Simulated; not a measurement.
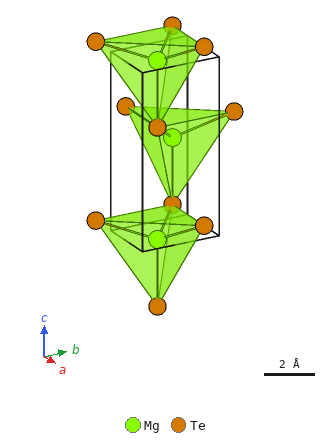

**Figure 1.** The input geometry (polyhedral view of the cell of the calculation, seen slightly off an axis; polyhedra are completed across the faces of the cell).

# Single-point calculation, with input and output: MgTe

The run: single-point calculation of MgTe (P6₃mc, 4 atoms in the cell). Method and program: DFT r2SCAN, scalar-relativistic, plane waves, PAW, no spin polarisation.

It belongs to a series of runs on one base structure; here: bands on a fine mesh, Fermi surface.

## Output
```
Engine: dft, x86_64-unknown-linux-gnu
Pseudopotentials: kind: paw
Pseudopotential: Mg, paw, valence charge 10, recommended cutoff 500 eV (meta_gga), Mg.paw
Pseudopotential: Te, paw, valence charge 16, recommended cutoff 500 eV (meta_gga), Te.paw
Functional definition: r2SCAN
  parameter k0 = 0.174
  parameter k1 = 0.065
  parameter a1 = 4.9479
  exchange = r2scan_x(k0 = k0, k1 = k1, a1 = a1)
  correlation = r2scan_c
Crystal: 4 atoms, lattice volume = 132.002 Å³
Basis set: ecut = 500 eV, 3357 PW (Γ), exchange–correlation on 144×144×240 points (64 copies of the dense FFT grid, shifted against one another)
Bands: 32, of which v1, the nominal top of the filled ones, is band 26 counted from 1 (25 counted from 0)
Symmetry: 12 space group operations
Space group: P63mc (ITA 186), of the structure as read, at distance tolerance 5.1e-5 Å
k-points: 56 of 600 (time reversal used)
Non-local potential: Mg, projectors of the file, l = 0: 3, l = 1: 2, l = 2: 1
Non-local potential: Te, projectors of the file, l = 0: 2, l = 1: 2, l = 2: 2, l = 3: 2
PAW form: soft (Blöchl's): semilocal exchange-correlation on the pseudo side does not see the compensation charge
PAW frozen core: Mg, regenerated for the run's functional (the file was generated under x = pbe(κ = 0.804, μ = 0.2195149727645171), c = pbe(β = 0.06672455060314922))
PAW frozen core: Te, regenerated for the run's functional (the file was generated under x = pbe(κ = 0.804, μ = 0.2195149727645171), c = pbe(β = 0.06672455060314922))
PAW one-centre angular grid: Mg, 302 points (default); XC on 224 Gauss nodes
PAW one-centre angular grid: Te, 590 points (default); XC on 160 Gauss nodes
Initial density: superposition of atomic densities (neutral atoms: chi_scale 0, normalization atom), corrected by the library's trained network
Initial wavefunctions: pseudopotential atomic-orbital guess
Functional: x = r2scan, c = r2scan; τ floored in thin density (d = 2e-4 eV/Å³)
SCF iter   1: F=—  HF=-17846.649705 eV  |F-HF|=—  |Δ(HF+E_count)|=         —  Δρ=4.60e-3  dr2=1.27e-2  dr2_τ=3.59e-3  ethr=1.77e-3  ⟨swp⟩=7.5  Hψ=8208  notcnv=0
preconditioner: auto → Resta (q_TF=auto, 2.336 Å⁻¹)  ε∞=2.9  [insulator: Δε(μ)=3.206 eV  Ē_g=9.273 eV  σ=0.050 eV  W_gap=1.00  n_scr=34 (ndim 8)  ℏωp=12.9 eV  f_vac=0.103  D(μ)=0.00/eV (n_scr^D=0)  ε∞_Penn≈2.9]
SCF iter   2: F=—  HF=-17846.693654 eV  |F-HF|=—  |Δ(HF+E_count)|=   4.39e-2  Δρ=2.08e-3  dr2=5.33e-3  dr2_τ=8.81e-5  ethr=2.44e-5  ⟨swp⟩=2.0  Hψ=3944  notcnv=0  defer=88
SCF iter   3: F=—  HF=-17846.694430 eV  |F-HF|=—  |Δ(HF+E_count)|=   7.76e-4  Δρ=5.86e-4  dr2=6.67e-4  dr2_τ=1.35e-5  ethr=1.03e-5  ⟨swp⟩=2.9  Hψ=3161  notcnv=0  defer=88
SCF iter   4: F=—  HF=-17846.694493 eV  |F-HF|=—  |Δ(HF+E_count)|=   6.35e-5  Δρ=9.65e-5  dr2=1.79e-5  dr2_τ=1.60e-7  ethr=1.28e-6  ⟨swp⟩=2.0  Hψ=2088  notcnv=0  defer=88
SCF iter   5: F=—  HF=-17846.694500 eV  |F-HF|=—  |Δ(HF+E_count)|=   6.95e-6  Δρ=1.56e-5  dr2=3.13e-7  dr2_τ=1.28e-8  ethr=3.45e-8  ⟨swp⟩=2.0  Hψ=2152  notcnv=0  defer=88
SCF iter   6: F=—  HF=-17846.694487 eV  |F-HF|=—  |Δ(HF+E_count)|=   1.31e-5  Δρ=3.31e-6  dr2=2.10e-8  dr2_τ=3.79e-10  ethr=6.03e-10  ⟨swp⟩=2.0  Hψ=2674  notcnv=0  defer=88
SCF iter   7: F=—  HF=-17846.694487 eV  |F-HF|=—  |Δ(HF+E_count)|=   1.82e-8  Δρ=8.46e-7  dr2=1.16e-9  dr2_τ=4.40e-11  ethr=4.05e-11  ⟨swp⟩=2.0  Hψ=2711  notcnv=0  defer=88
SCF iter   8: F=—  HF=-17846.694487 eV  |F-HF|=—  |Δ(HF+E_count)|=  1.75e-10  Δρ=2.57e-7  dr2=9.06e-11  dr2_τ=3.64e-12  ethr=2.24e-12  ⟨swp⟩=2.0  Hψ=2712  notcnv=0  defer=88
SCF iter   9: F=-17846.694487 eV  HF=-17846.694487 eV  |F-HF|=7.28e-12  |Δ(HF+E_count)|=  5.09e-11  Δρ=5.12e-8  dr2=4.49e-12  dr2_τ=1.13e-13  ethr=1.00e-12  ⟨swp⟩=12.2  Hψ=10221  notcnv=0
SCF 1 converged in 9 iterations: F = -17846.694487 eV  dr2 = 4.49e-12
  greatest PAW one-centre occupation: 1.000 electrons in one spin orbital (limit 2), on the Mg atom at site 1 (counted from 0), in its partial waves of l = 0
NSCF: frozen V_eff on 76 k-points
SCF converged after 9 iterations
Free energy (F): -17846.694487 eV
Harris-Foulkes:  -17846.694487 eV  (|F-HF|=7.28e-12)
Internal energy: -17846.694487 eV  (E = F + TS)
E sigma→0 (E₀):  -17846.694487 eV
Fermi energy:    5.931584 eV
--- Per-component energies (eV) ---
  E_band       = -1379.676144
  E_kinetic    = 512.352085
  E_local      = -6582.718518  (includes V_loc(G=0)·N_el)
  E_nonlocal   = -427.775636
  E_hartree    = 3137.971090
  E_xc         = -285.311786
  E_vxc        = -302.580696  (∫ρ·V_xc dr)
  E_paw        = -9967.535582  (= ΣΔE_a)
  E_vpaw       = -873.527583  (= ΣTr[D̂ρ^β])
  E_aug_tail   = -0.000079  (compensation charges beyond the density's cutoff)
  E_vtau       = 18.632114  (kinetic-family band-sum trace: ∫τ·v_τ [+ j·A + Jᵃ·Aᵃ] dr)
  E_ewald      = -4234.193356
  E_core_change = 0.517295  (= ΣΔE_core)
  E_smearing   = -0.000000  (= −TS)
  E_closure    = 0.000000  (closes the sum)
  Σ components = -17846.694487   (vs F -17846.694487, Δ=0.00e0)
--- Forces (eV/Å), atoms counted from 1 ---
  atom   1  Mg    -0.00000000    -0.00000000     0.00853582
  atom   2  Mg     0.00000000     0.00000000     0.00853582
  atom   3  Te    -0.00000000     0.00000000    -0.00854116
  atom   4  Te     0.00000000    -0.00000000    -0.00854116
  max |Σ_I F_I| component: 1.07e-5 eV/Å
--- Stress (GPa, compression-positive) ---
        0.998549       0.000000       0.000000
       -0.000000       0.998549       0.000000
        0.000000       0.000000       0.859380
  P = ⅓ Tr σ = 0.9522 GPa (9.522 kbar)
--- Band table (eV; the first three rows and the last of 56) ---
  k-point 0: bands = ["-73.6395", "-73.6395", "-38.7392", "-38.7390", "-38.7386", "-38.7386", "-38.7386", "-38.7386", "-31.5236", "-31.5233", "-31.5217", "-31.5217", "-31.5216", "-31.5216", "-31.5104", "-31.5104", "-31.5099", "-31.5099", "-6.3223", "-5.6631", "0.9374", "3.8086", "3.8086", "4.2607", "4.2980", "4.2980", "7.5647", "7.9829", "10.1619", "10.1619", "10.4844", "11.1721"]
  k-point 1: bands = ["-73.6395", "-73.6395", "-38.7392", "-38.7390", "-38.7386", "-38.7386", "-38.7386", "-38.7386", "-31.5235", "-31.5233", "-31.5217", "-31.5217", "-31.5216", "-31.5216", "-31.5104", "-31.5104", "-31.5100", "-31.5100", "-6.2847", "-5.7157", "1.1012", "3.8384", "3.8384", "3.8790", "4.2618", "4.2618", "7.9253", "8.0549", "10.1675", "10.1675", "10.3508", "11.0156"]
  k-point 2: bands = ["-73.6395", "-73.6395", "-38.7391", "-38.7390", "-38.7386", "-38.7386", "-38.7386", "-38.7386", "-31.5235", "-31.5234", "-31.5217", "-31.5217", "-31.5217", "-31.5217", "-31.5103", "-31.5103", "-31.5101", "-31.5101", "-6.1782", "-5.8518", "1.5650", "3.0864", "3.9217", "3.9217", "4.1657", "4.1657", "8.2540", "8.4711", "10.2318", "10.2318", "10.3079", "10.6984"]
  k-point 55: bands = ["-73.6395", "-73.6395", "-38.7391", "-38.7391", "-38.7387", "-38.7387", "-38.7386", "-38.7386", "-31.5231", "-31.5231", "-31.5218", "-31.5218", "-31.5215", "-31.5215", "-31.5101", "-31.5101", "-31.5100", "-31.5100", "-5.4995", "-5.4995", "1.2931", "1.2931", "2.3526", "2.3526", "3.6127", "3.6127", "8.7343", "8.7343", "9.8939", "9.8939", "11.4165", "11.4165"]
--- Fermi surface from the table of eigenstates not read: on its mesh, or on one of the eight of every second point, the electrons fill whole bands (an insulator's do; a metal wants a denser output.eigenstates.nscf_kmesh) ---
```

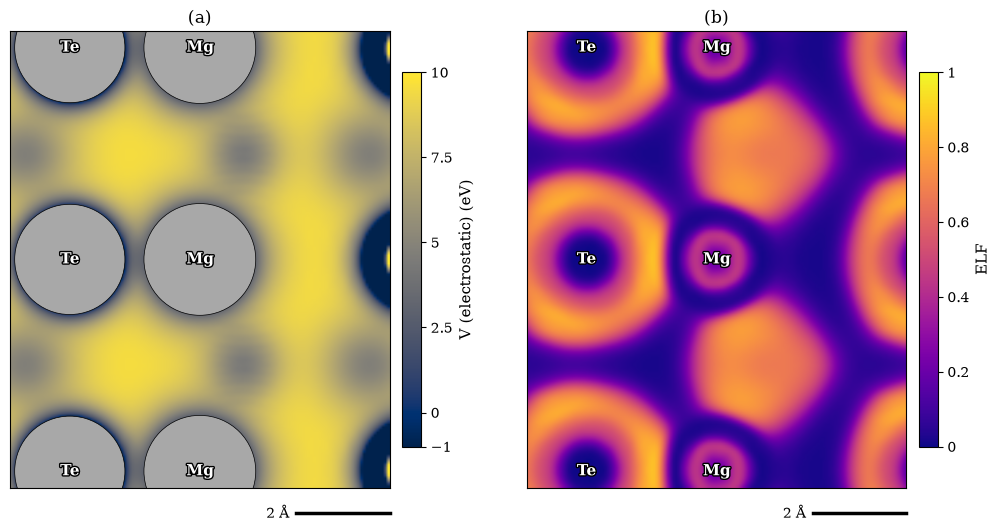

**Figure 2.** (a) electrostatic potential energy of an electron; (b) electron localisation function on the (11̄0) plane of the conventional cell. Grey discs, where drawn, cover atomic cores. Mg–Te (2.78 Å): the ELF is about 0.85 at the midpoint. Outside the cores the potential energy rises away from the atoms and is highest about 2.6 Å from the nearest atoms; outside the discs it spans about 10 eV, and its zero is arbitrary. The fields are those of the smooth PAW valence density.

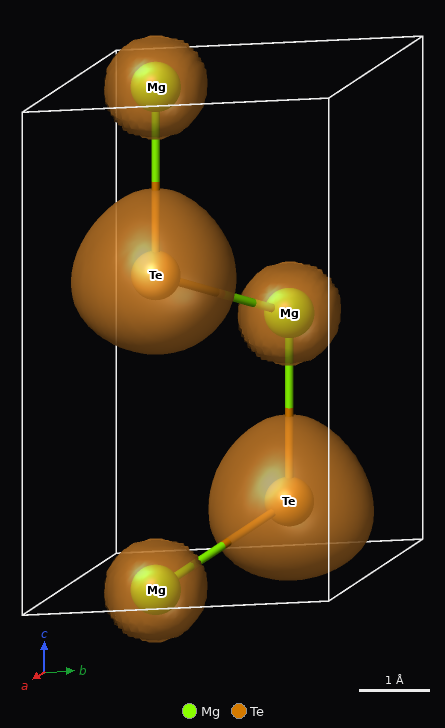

**Figure 3.** Isosurface of the valence electron density at 0.4 e/Å³ (orange), seen slightly off an axis. Sticks mark near contacts. The outline is the cell set on symmetry axes. At this value the density breaks into separate islands; it holds about 80 % of the electrons treated as valence (semicore included). It is pinched off along the Mg–Te (2.78 Å) contacts. On the grid the lowest density along these lines, outside the cores, is 0.19 e/Å³ (Mg–Te, 2.78 Å).

The run was set up as follows.

## The input
```yaml
crystal:
  lattice:
    - [4.5317478163, 0.0, 0.0]
    - [-2.2658739082, 3.9246087325, 0.0]
    - [0.0, 0.0, 7.4219566154]
  atoms:
    - { symbol: Mg, position: [0.6666666667, 0.3333333333, 0.0] }
    - { symbol: Mg, position: [0.3333333333, 0.6666666667, 0.5] }
    - { symbol: Te, position: [0.6666666667, 0.3333333333, 0.6252] }
    - { symbol: Te, position: [0.3333333333, 0.6666666667, 0.1252] }
basis:
  ecutwfc: 500
  ecutrho_ratio: 4
kpoints:
  mp_grid: { grid: [10, 10, 6] }
hamiltonian:
  xc: r2scan
scf:
  occupations: { method: gaussian, width: 0.05 }
output:
  forces: true
  stress: true
  eigenvalues: true
  eigenstates:
    nscf_kmesh: { grid: [12, 12, 6] }
    de_dk: true
    e_range: [-2.5, 5.766711101956]
  write_density: true
  write_potential: true
  elf: true
  volumetric_format: npy
```

Launch command:
```bash
dft run input.yaml --threads 4 --pin off --max-ram 9216MiB --backend cpu --events-out ev --progress --plain --runs-dir out
```

## Results in brief

| quantity | value |
| --- | --- |
| outcome | converged |
| space group (tolerance 0.01 Å) | P6₃mc (186) |
| electrons treated | 52 |
| free energy | −17846.6945 eV |
| Fermi energy | 5.932 eV |
| gap on the k-point mesh | 3.27 eV |
| pressure | 0.95 GPa |
| largest force (length of the vector) | 0.009 eV/Å |
| hardware | 4 threads of Intel Xeon @ 2.50GHz (Skylake/Cascade Lake), 32 GiB of memory available, shared host |
| wall time | 21 s (CPU time 80 s) |
| peak memory | 0.92 GiB |
